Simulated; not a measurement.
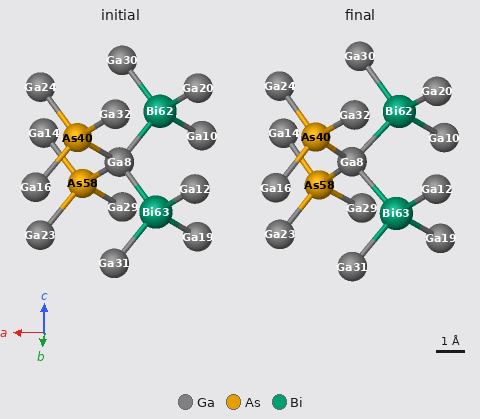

The structure of a crystal of Ga32As29Bi3 (a generated structure, set up in P1) before (left) and after (right) a relaxation, at one scale.

A ball-and-stick model of the atoms within 4.2 Å of the atom that moves most (axes of the cell of the calculation (origin shifted)), seen from a free direction.

All numbers below come from an electronic-structure code, DFT, PBEsol, PAW, plane waves. Set-up: plane-wave cutoff 420 eV; k-point mesh 1 × 1 × 1; mesh shifted by (0.25, 0.25, 0.25); no spin polarisation; cell relaxed at fixed shape; force threshold 0.03 eV/Å; at most 80 steps.

Question: Summarise the run.

Answer: Ga8 moves most: 0.27 Å along +a. By element the largest moves are Ga 0.27 Å, As 0.14 Å, Bi 0.07 Å. The lattice vectors keep their values. Among the contacts that change: Ga8–Bi63 2.449 → 2.648 Å, Ga12–Bi63 2.489 → 2.660 Å, Ga30–Bi62 2.477 → 2.645 Å, Ga20–Bi62 2.488 → 2.650 Å. Among the angles between lasting bonds that change: Bi62–Ga8–Bi63 110.5° → 101.6°, As40–Ga8–As58 109.2° → 117.7°, Ga8–Bi63–Ga31 109.7° → 105.1°. The space group stays P1 (No. 1). After 4 geometry steps the energy has fallen by 2.247 eV per cell of the calculation. Largest force component: 3.2 eV/Å at the start, 0.016 eV/Å at the end. The pressure goes from 0.51 to 0.00 GPa.

The run behind this (64 atoms in its input) needed 5.4 s of wall time on one NVIDIA GB200 GPU, with 8 threads of Arm Neoverse V2. The command was `dft run in.yaml --threads 8 --pin off --max-ram 118750MiB --runs-dir r --events-out ev --progress --plain --backend cuda --devices 0, --max-vram 170GiB`. The host was shared, so the time is rough. The program was a development build.
